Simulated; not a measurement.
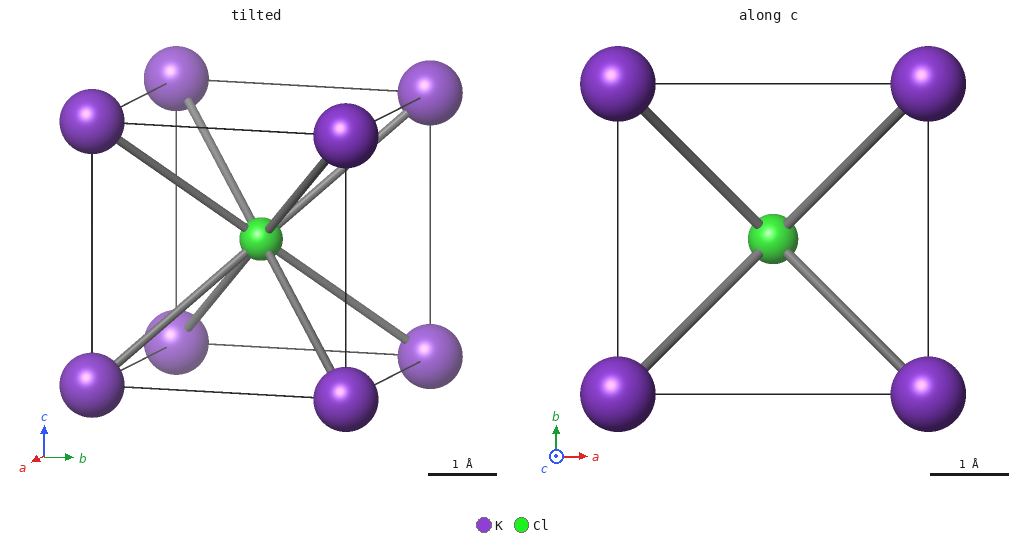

Crystal structure, ball-and-stick style, seen slightly off an axis and along the c axis. The wireframe shows the conventional unit cell. Cell: a = 3.98 Å, b = 3.98 Å, c = 3.98 Å, α = 90.00°, β = 90.00°, γ = 90.00°.

Shown is a generated cell, made by putting these elements into a known structure type (the compound may or may not exist in this form), as it stood before any relaxation. It went into a calculation with the program.

In words:

It has the composition KCl. It belongs to space group Pm-3m (No. 221) and has a primitive cubic lattice. In terms of structure types, this is caesium chloride (CsCl, B2) type. Cell content 1 K, 1 Cl; Z = 1. The neighbours of K are eight Cl in a cubic arrangement at about 3.4 Å. Each Cl has eight K in a cubic arrangement at about 3.4 Å. The bonds build a three-dimensional framework.

Run with DFT, PAW plane waves, r2SCAN and these settings: a cutoff energy of 500 eV, Brillouin-zone sampling on an 8×8×8 mesh, Fermi-Dirac smearing of 0.1 eV, no spin polarisation.

Metal or not?

An insulator at this level, with a gap of 5.10 eV on the k-mesh.

How charged are the atoms, by the Bader scheme?

K +0.88 e; Cl -0.88 e.

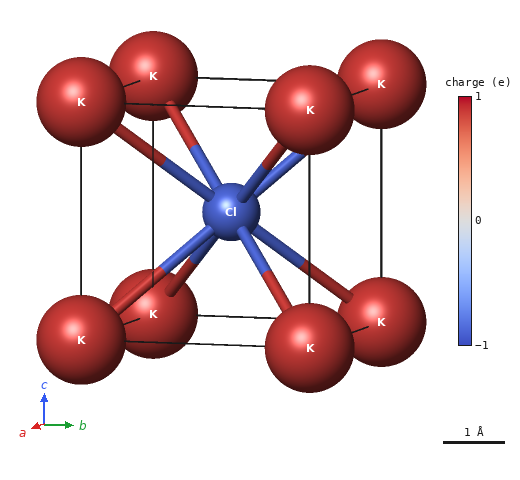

The atoms coloured by those charges. The run's cell of 2 atoms is drawn.

Are forces and stress small enough to call this relaxed?

No. All forces vanish to within 0.01 eV/Å. The pressure is -2.5 GPa, so the cell would contract.

The run behind this (2 atoms in its input) needed 15 s on one thread of AMD EPYC 7R43 (Zen 3), with a peak memory of 0.5 GiB. The command was `dft run input.yaml --threads 1 --pin off --max-ram 2560MiB --backend cpu --events-out ev --progress --plain --runs-dir out`. The host was shared with other jobs. The program was a development build.
